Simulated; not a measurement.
System: EuGa₂, space group P6/mmm (No. 191) (cell built by us, not taken from a database).

Starting cell:
```cif
data_structure
_symmetry_space_group_name_H-M 'P 1'
_symmetry_Int_Tables_number 1
_cell_length_a 4.2604
_cell_length_b 4.2604
_cell_length_c 4.6466
_cell_angle_alpha 90.000
_cell_angle_beta 90.000
_cell_angle_gamma 120.000
_cell_volume 73.04
loop_
_atom_site_label
_atom_site_type_symbol
_atom_site_fract_x
_atom_site_fract_y
_atom_site_fract_z
_atom_site_occupancy
Eu1 Eu 0.00000 0.00000 0.00000 1
Ga1 Ga 0.33333 0.66667 0.50000 1
Ga2 Ga 0.66667 0.33333 0.50000 1
```

Input of one of the runs behind the figure:
```
crystal:
  lattice:
    - [4.2572371709, 0.0, 0.0]
    - [-2.1286185855, 3.6868755399, 0.0]
    - [0.0, 0.0, 4.6534460463]
  atoms:
    - { symbol: Eu, position: [0.0, 0.0, 0.0], spin: 7.67 }
    - { symbol: Ga, position: [0.3333333333, 0.6666666667, 0.5] }
    - { symbol: Ga, position: [0.6666666667, 0.3333333333, 0.5] }
basis:
  ecutwfc: 500
  ecutrho_ratio: 4
kpoints:
  mp_grid: { grid: [8, 8, 6] }
hamiltonian:
  xc: r2scan
  dispersion: d3bjatm
  hubbard:
    sites:
      - { species: Eu, l: f, u_eff: 4.0, starting_ns: start.occupation_matrices }
    ns_hold: { iters: 6 }
scf:
  occupations: { method: gaussian, width: 0.05 }
  lower_state_search: "off"
output:
  forces: true
  stress: true
  eigenvalues: true
  populations: true
magnetization:
  spin_polarized: true
relax:
  f_tol: 0.01
  max_steps: 40
  cell: { stress_tol: 0.1, fix: [volume] }
```

Launched with:
```bash
dft run input.yaml --threads 4 --pin off --max-ram 6144MiB --backend cpu --events-out ev --progress --plain --runs-dir out
```

How it was computed, with an electronic-structure code: plane-wave density functional theory, PAW datasets, Gaussian smearing 0.05 eV: equation of state, the given zero-pressure cell scaled in volume with shape and atoms relaxed. Level: r2SCAN with D3(BJ)-ATM, collinear spin. Hubbard U_eff: Eu 4 eV. The state reached is ferromagnetic.

- exact exchange fraction: 0
- fraction rule: fixed
- exchange screening: 0 1/Å
- wave cutoff: 500 eV
- k mesh: 8×8×6

V(given) is 24.35 Å³/atom.

Predict the energy above the given cell and pressure against V/V(given). The V/V(given) takes the values 0.96, 0.98, 1.00, 1.02, 1.04.

The energy above the given cell is 6.61 meV/atom at V/V(given) 0.96 and 5.54 meV/atom at 1.04; the lowest computed point is at V/V(given) 1.00 (0.00 meV/atom). The pressure falls from 2.25 GPa at V/V(given) 0.96 to −1.79 GPa at 1.04, and changes sign near 1.00. The bulk modulus is 49.7 GPa. The bulk modulus pressure slope is 4.48.

| V/V(given) | energy above the given cell (meV/atom) | pressure (GPa) |
| --- | --- | --- |
| 0.96 | 6.61 | 2.25 |
| 0.98 | 1.62 | 1.09 |
| 1.00 | 0.00 | 0.03 |
| 1.02 | 1.41 | −0.94 |
| 1.04 | 5.54 | −1.79 |

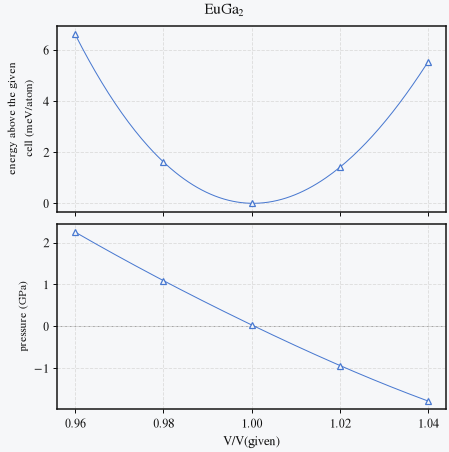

Limits of the calculation: filled bands differ between k-points; no spin-orbit coupling, which matters for these elements; state of the open shells carried from another run.

Run times: 5 of the runs behind this (inputs of 3 atoms) took 32 to 39 s of wall time each (median 35 s), on 4 threads of Arm Neoverse V1. The hosts were shared, and the program was a development build.
